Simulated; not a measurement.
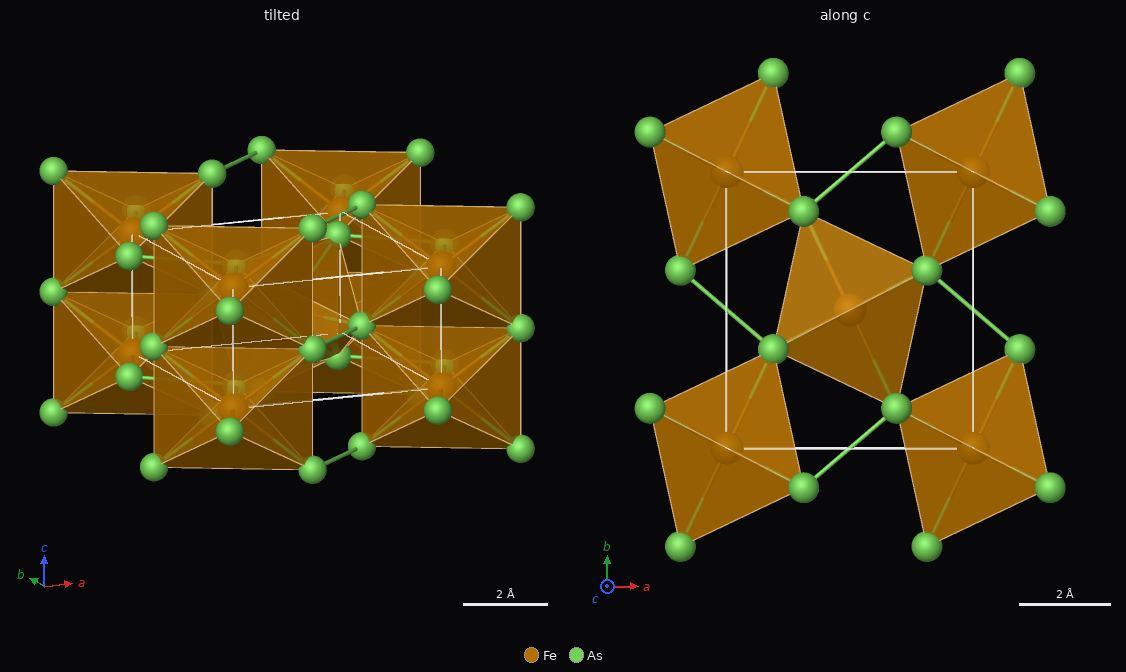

Polyhedral model, viewed slightly off an axis and along the c axis. The outline marks the conventional unit cell. Some neighbours outside the box are added. Cell: a = 5.45 Å, b = 6.11 Å, c = 2.99 Å, α = 90.00°, β = 90.00°, γ = 90.00°.

The structure is a generated cell, made by putting these elements into a known structure type (the compound may or may not exist in this form); no relaxation was done. The program was used for an electronic-structure calculation on it.

Describe the arrangement of the atoms.

The structure is one of FeAs2. It is primitive orthorhombic, space group Pnnm (No. 58). It has 6 atoms to the cell (2 Fe, 4 As). The polyhedra are FeAs6 octahedra; they share corners and edges. The neighbours of Fe are six As in a distorted octahedral arrangement at about 2.4 Å. Each As atom has three Fe and one As (about 2.4 Å to Fe, 2.7 Å to As) around it. The bonds build a three-dimensional framework.

Level of theory and settings: DFT, PAW plane waves, r2SCAN, a cutoff energy of 500 eV, a 5×4×9 sampling of the Brillouin zone, Gaussian smearing of 0.041 eV, no spin polarisation (a spin-restricted run, not always the ground state).

Is the electronic structure metallic or gapped?

A semiconductor at this level, with a gap of 0.44 eV on the k-mesh.

How are the electrons shared out in a Bader analysis?

Fe +0.35 e; As -0.17 e.

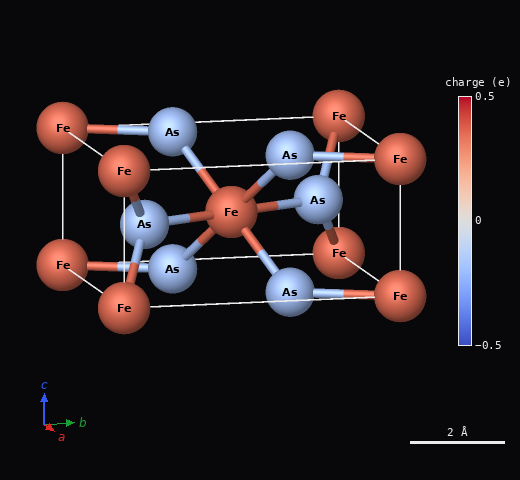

The atoms coloured by those charges. The run's cell of 6 atoms is drawn.

Does the calculation find this structure at rest?

No. The largest force is 0.65 eV/Å, on As. The pressure is -11.9 GPa, so the cell would contract.

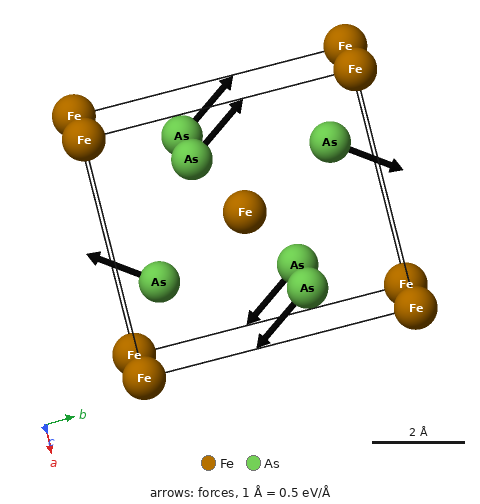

The forces as arrows. The run's cell of 6 atoms is drawn.

Time and hardware: the run behind this (6 atoms in its input) took 59 s of wall time on one thread (processor not recorded). The program was a development build.
